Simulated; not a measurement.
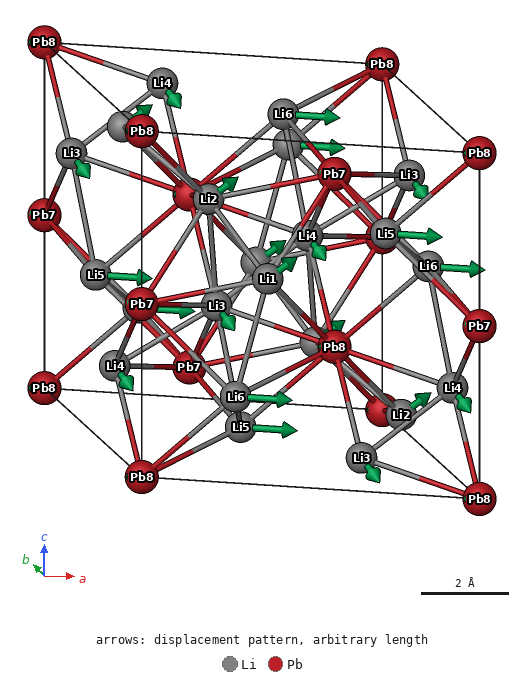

Phonons of solid Li3Pb (a generated structure), at the zone centre. The optical levels lie at 28, 63 (×2), 143, 175, 186 (×2), 191, 207 (×2), 223, 236 (×2), 272, 273 (×2), 336 (×2), 386, 404 (×2) cm⁻¹. One mode is drawn. The green arrows give the relative displacements of the atoms. A ball-and-stick model of the conventional cell (3 times the calculation's cell), seen slightly off an axis. Lengths and directions refer to the drawn axes.

Method: DFT PBE, scalar-relativistic, plane waves, PAW. Set-up: plane-wave cutoff 420 eV; k-point mesh 6 × 6 × 6; occupations fermi dirac; smearing width 0.15 eV; no spin polarisation.

The frequencies depend somewhat on the k-mesh and the smearing.

Q: To which level does it belong?

A: The level at 236 cm⁻¹. This is the E_u mode (doubly degenerate; one member of the set is drawn), optical level 9 of 14, counted from below, infrared-active by symmetry. The kinetic energy is shared as Li 94 %, Pb 6 %. In this calculation the crystal has no gap, so free carriers would screen its infrared response.

Run time: the PBE phonon run behind this took 9.1 min of wall time on one thread of Arm Neoverse V1, with a peak memory of 1.7 GiB. Command: `dft run input.yaml --threads 1 --pin off --max-ram 2048MiB --backend cpu --events-out ev --progress --plain --runs-dir out`. The host was shared with other jobs. The program was a development build.
